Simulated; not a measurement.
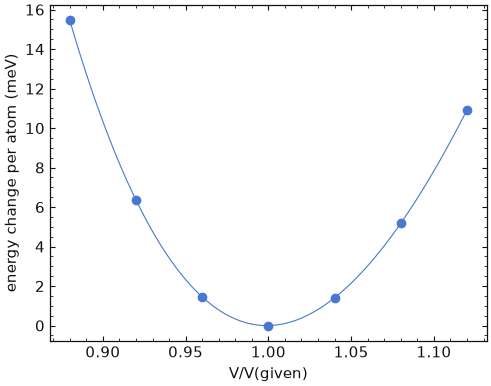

The picture above shows the energy change per atom against V/V(given) for Na, space group P6_3/mmc (No. 194).

Structure:
```
CELL_PARAMETERS angstrom
3.74458 0.00000 0.00000
-1.87229 3.24290 0.00000
0.00000 0.00000 6.11448
ATOMIC_POSITIONS crystal
Na 0.33333 0.66667 0.25000
Na 0.66667 0.33333 0.75000
```

Computed with an electronic-structure code: plane-wave DFT, scalar-relativistic PAW made under PBE with cores redone for the functional, no dispersion; the given relaxed cell is scaled uniformly, energy at zero smearing counts from the unscaled cell, pressure at the given Fermi-Dirac smearing is positive in compression. Level: PBE, no spin polarisation.

- wave cutoff: 420 eV
- smearing width: 0.1 eV
- k mesh: 11×11×6

V(given) is 37.13 Å³/atom.

From this curve and the settings, what does the calculation give for the pressure at the same points?

The pressure falls from 1.25 GPa at V/V(given) 0.88 to −0.70 GPa at 1.12, and changes sign near 1.00.

```tsv
V/V(given)	pressure (GPa)
0.88	1.25
0.92	0.76
0.96	0.35
1.00	0.01
1.04	-0.27
1.08	-0.50
1.12	-0.70
```

Cost: 7 timed runs behind this (PBE equation of state; inputs of 2 atoms) took 3.3 to 4.5 s of wall time each (median 3.9 s), on one thread of Intel Xeon Platinum 8259CL (Skylake/Cascade Lake). The hosts were shared with other jobs. The program was a development build.
